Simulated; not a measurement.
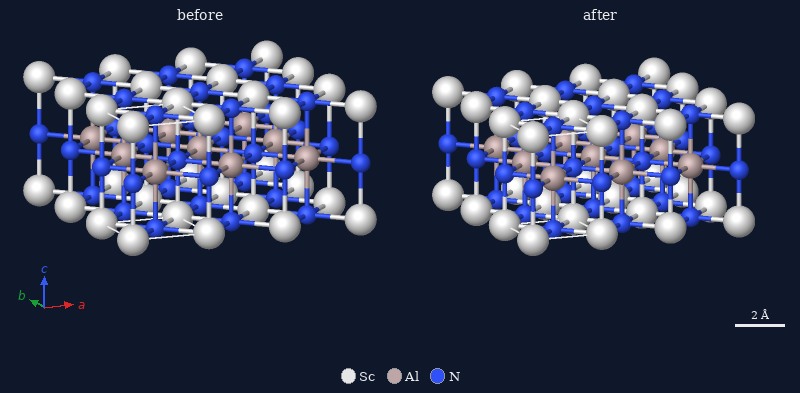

The structure of solid ScAlN2 (a generated structure, set up in P4/mmm) (coarse preliminary run) before (left) and after (right) a relaxation, at one scale.

Style: ball-and-stick. Shown: the cell of the calculation, repeated 3 × 3 × 1 with one cell outlined, slightly off an axis.

Computed with an electronic-structure code, DFT PBE, scalar-relativistic, plane waves, PAW.

Input
```yaml
crystal:
  lattice:
    - [3.38069109, 0.0, 0.0]
    - [0.0, 3.38069109, 0.0]
    - [0.0, 0.0, 4.78101919]
  atoms:
    - { symbol: Sc, position: [0.0, 0.0, 0.0] }
    - { symbol: Al, position: [0.5, 0.5, 0.5] }
    - { symbol: "N", position: [0.0, 0.0, 0.5] }
    - { symbol: "N", position: [0.5, 0.5, 0.0] }
basis:
  ecutwfc: 420
kpoints:
  mp_grid: { grid: [6, 6, 4] }
hamiltonian:
  xc: pbe
scf:
  occupations: { method: gaussian, width: 0.1 }
  lower_state_search: "off"
output:
  forces: true
  stress: true
  eigenvalues: true
relax:
  adjacent_minimum: "off"
  f_tol: 0.04
  max_steps: 70
  cell: { stress_tol: 0.4 }
```

Run as
```bash
dft run input.yaml --threads 1 --pin off --max-ram 2560MiB --backend cpu --events-out ev --progress --plain --runs-dir out
```

> What changed between the two?

The atoms keep their places relative to the cell (all moves are under 0.005 Å). The volume changes by −25.5 %, with a = b 3.381 → 3.060 Å (−9.5 %), c 4.781 → 4.345 Å (−9.1 %). Some distances before and after: Sc1–Sc1 3.381 → 3.060 Å, Al2–N3 2.391 → 2.164 Å, Sc1–N4 2.391 → 2.164 Å, Sc1–N3 2.391 → 2.172 Å. The space group stays P4/mmm (No. 123). After 5 accepted moves (7 points after the start) the energy has fallen by 1.897 eV per cell of the calculation. All forces vanish by symmetry, so only the cell relaxes. Pressure: −33.41 GPa at the start and 0.00 GPa at the end. The SCF was repeated twice at an unchanged geometry on a basis and grid sized afresh for the cell, which shifted the energy by 9.7 meV per cell of the calculation at most. Cost: 7.5 s on 1 thread of Intel(R) Xeon(R) 6975P-C (Granite Rapids) (shared host), peak memory 0.38 GiB.
